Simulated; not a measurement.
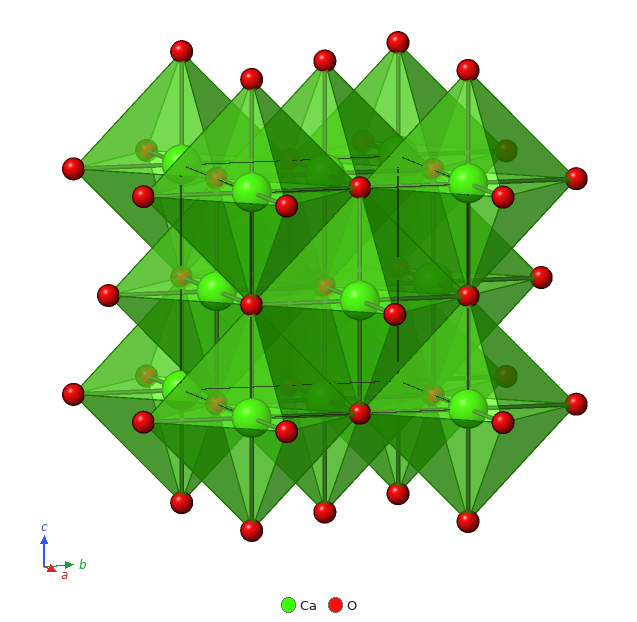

Crystal structure, polyhedral style, seen slightly off an axis. The conventional unit cell is outlined; an atom on or near a face, edge or corner is repeated at each equivalent position. Some atoms of the next cells are drawn as well.

CaO, rock salt (NaCl type), space group Fm-3m (No. 225), a = 4.987 Å, b = 4.987 Å, c = 4.987 Å, α = 90.00°, β = 90.00°, γ = 90.00°. The structure comes from a structure type filled with these elements by a generator (whether the compound takes this form wasn't checked). The cell was then strained or its atoms displaced on purpose. The program was used for an electronic-structure calculation on it.

This one geometry was computed with an electronic-structure code (DFT, plane waves, PAW) at three levels of theory: r2SCAN, PBE and HSE06. It was relaxed with r2SCAN and then strained.

Which level gives the highest pressure at this volume, and what does that say about its equilibrium volume?

Answer. Highest: PBE (-8.2 GPa), which points to the largest equilibrium volume. Lowest, with the smallest volume: r2SCAN (-10.7 GPa) and HSE06 (-10.3 GPa). Levels within 0.5 GPa of each other can't be told apart.

How does the band gap change with the level of theory?

Answer. PBE: a gap of 3.65 eV, indirect; r2SCAN: a gap of 4.19 eV, indirect; HSE06: a gap of 5.28 eV, indirect.

Collect the results in a table.

Answer.
| level | cutoff (eV) | k-mesh of the run's cell | gap (eV) | pressure (GPa) |
| --- | --- | --- | --- | --- |
| r2SCAN | 500 | 10×10×10 | 4.19 | -10.7 |
| PBE | 420 | 10×10×10 | 3.65 | -8.2 |
| HSE06 | 420 | 6×6×6 | 5.28 | -10.3 |

Gaps are taken on the k-mesh, the band path or extra points of each run.

Wall-clock times with 2 atoms in the input: PBE single point, 0.71 s on 2 threads; r2SCAN single point, 1.3 s on 2 threads; HSE06 single point, 18 s on one NVIDIA H100 GPU, with 2 threads. They ran on 2 threads of AMD EPYC 7R13 (Zen 3), plus one NVIDIA H100 GPU for one of the runs. This isn't a like-for-like benchmark. The hosts were shared, and the program was a development build.
